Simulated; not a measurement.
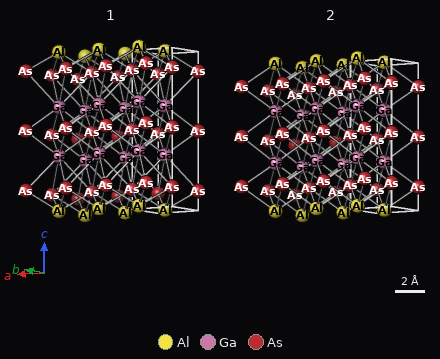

Two geometries of solid AlGa₂As₃ (a generated structure, set up in P4/mmm) (coarse preliminary run), drawn at one scale. One is the start of a relaxation, the other its converged end. A ball-and-stick model of the cell of the calculation, repeated 3 × 2 × 1 with one cell outlined, seen from a free direction.

Method: DFT PBE, scalar-relativistic, plane waves, PAW. Set-up: plane-wave cutoff 420 eV; k-point mesh 6 × 6 × 2; occupations gaussian; smearing width 0.1 eV; no spin polarisation; cell and atoms relaxed; force threshold 0.04 eV/Å; at most 70 steps.

### Which geometry has the lower energy?

Structure 1 is the relaxed one. The largest moves relative to the cell, 0.41 Å, are those of As atoms. Largest moves by element: As 0.41 Å, Ga 0.23 Å. Al stays in place. The volume changes by +2.8 %, with a = b 3.397 → 3.318 Å (−2.3 %), c 10.286 → 11.083 Å (+7.8 %). Some distances before and after: As–As 3.311 → 2.756 Å, As–Ga 2.935 → 3.394 Å, Al–As 2.917 → 2.721 Å, As–Ga 3.003 → 2.903 Å. Bond angles that change, for instance: Al–As–Al 110.9° → 119.1°, Al–As–Al 71.2° → 75.1°. The space group stays P4/mmm (No. 123). The energy falls by 0.276 eV per cell of the calculation in 6 accepted moves (7 points after the start). Largest force component: 0.47 eV/Å at the start, 0.018 eV/Å at the end. The pressure goes from −3.56 to −0.04 GPa. The SCF was repeated once at an unchanged geometry on a basis and grid sized afresh for the cell, which shifted the energy by 1.6 meV per cell of the calculation at most.

Run time: the PBE cell relaxation behind this (6 atoms in its input) took 1.8 min of wall time on one thread of AMD EPYC (Zen 3), with a peak memory of 0.46 GiB. Command: `dft run input.yaml --threads 1 --pin off --max-ram 2560MiB --backend cpu --events-out ev --progress --plain --runs-dir out`. The host was shared with other jobs. The program was a development build.
